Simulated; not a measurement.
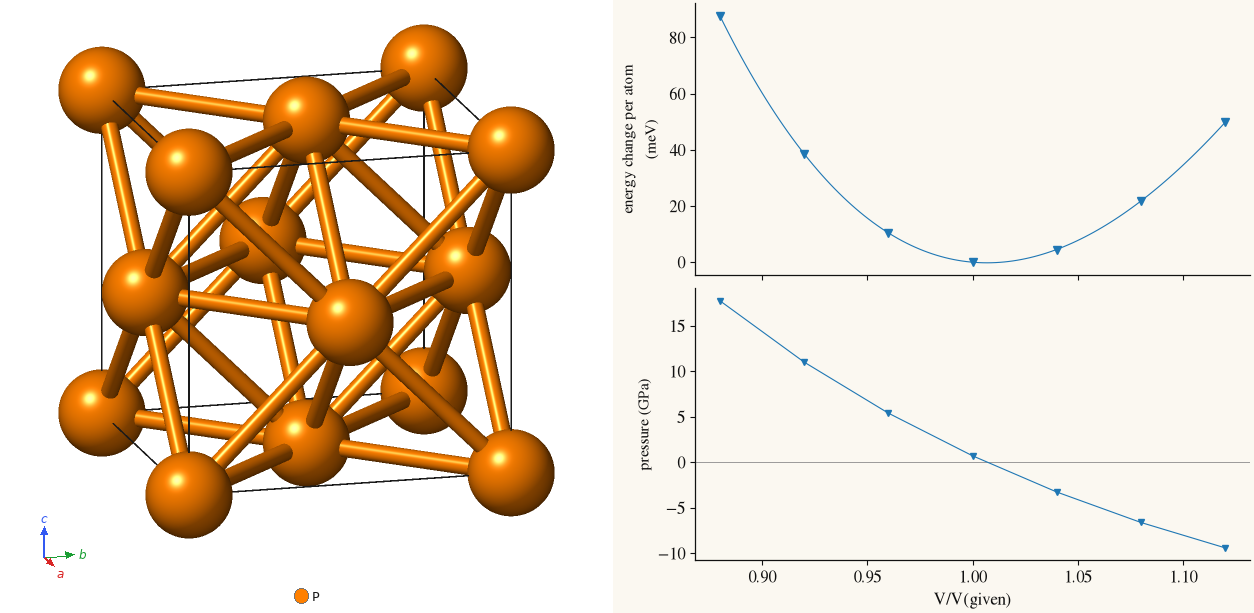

Plotted: energy change per atom and pressure against V/V(given) for P, space group Fm-3m (No. 225). The conventional cell is drawn beside the plot.

The given structure:
```yaml
crystal:
  lattice:
    - [0.00000, 1.90663, 1.90663]
    - [1.90663, 0.00000, 1.90663]
    - [1.90663, 1.90663, 0.00000]
  atoms:
    - { symbol: P, position: [0.00000, 0.00000, 0.00000] }
```

Computed with an electronic-structure code: plane-wave DFT, scalar-relativistic PAW made under PBE with cores redone for the functional, no dispersion; the given relaxed cell is scaled uniformly, energy at zero smearing counts from the unscaled cell, pressure at the given Fermi-Dirac smearing is positive in compression. Level: LDA, no spin polarisation.

- wave cutoff: 420 eV
- smearing width: 0.1 eV
- k mesh: 16×16×16

V(given) is 13.86 Å³/atom.

Question: Give the fitted equation-of-state parameters.

Answer: A third-order Birch–Murnaghan fit gives V0 = 13.96 Å³/atom, B0 = 106 GPa and B′ = 3.2.

Question: How does the pressure vary with V/V(given)?

Answer: It falls from 17.74 GPa at V/V(given) 0.88 to −9.42 GPa at 1.12, and changes sign near 1.01.

Timing: 7 timed runs behind this took 0.68 to 1.1 s of wall time each (median 0.72 s), on 2 threads (processor not recorded). The program was a development build.
